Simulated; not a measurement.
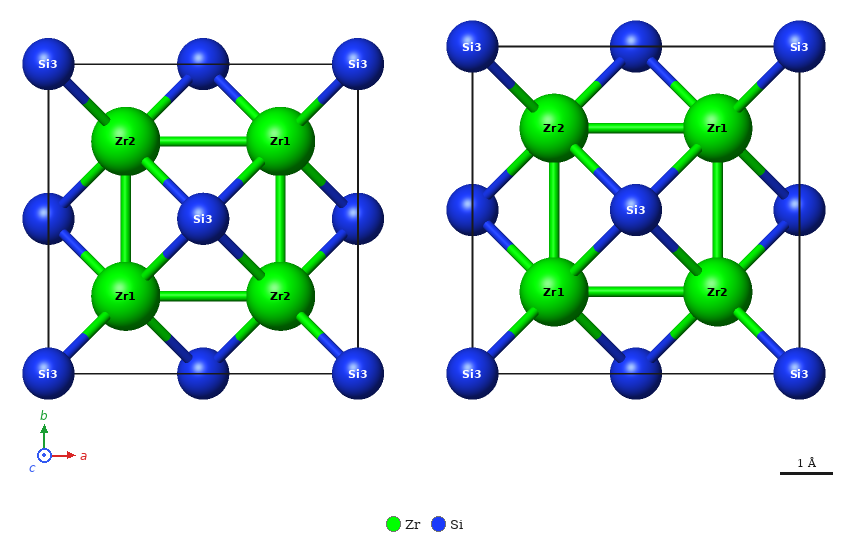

Two geometries of crystalline Zr2Si (a generated structure, set up in Fm-3m) (coarse preliminary run), drawn at one scale. One is the start of a relaxation, the other its converged end. Style: ball-and-stick. Shown: the conventional cell (4 times the calculation's cell), along the c axis. Lengths and directions refer to the drawn axes.

Level of theory: DFT PBE, scalar-relativistic, plane waves, PAW. Settings: plane-wave cutoff 420 eV; k-point mesh 6 × 6 × 6; occupations gaussian; smearing width 0.1 eV; no spin polarisation; cell and atoms relaxed; force threshold 0.04 eV/Å; at most 70 steps.

Which one is relaxed?

The right one is the relaxed one. After 3 accepted moves (4 points after the start) the energy has fallen by 222 meV per atom. All forces vanish by symmetry, so only the cell relaxes. Pressure: 24.61 GPa at the start and 0.05 GPa at the end. At 1 point the geometry stayed and the basis and grid were re-selected for the new cell (energy shift of 0.9 meV per atom at most each time). No atom moves by more than 0.005 Å relative to the cell. Cell: a = b = c 6.035 → 6.377 Å (+5.7 %). Volume +18.0 %. Some distances before and after: Zr1–Zr2 3.018 → 3.189 Å, Zr1–Si3 2.613 → 2.761 Å. The space group stays Fm-3m (No. 225). The run took 3.9 s on 1 thread of Intel(R) Xeon(R) Platinum 8488C (Sapphire Rapids) (shared host), peak memory 0.48 GiB.
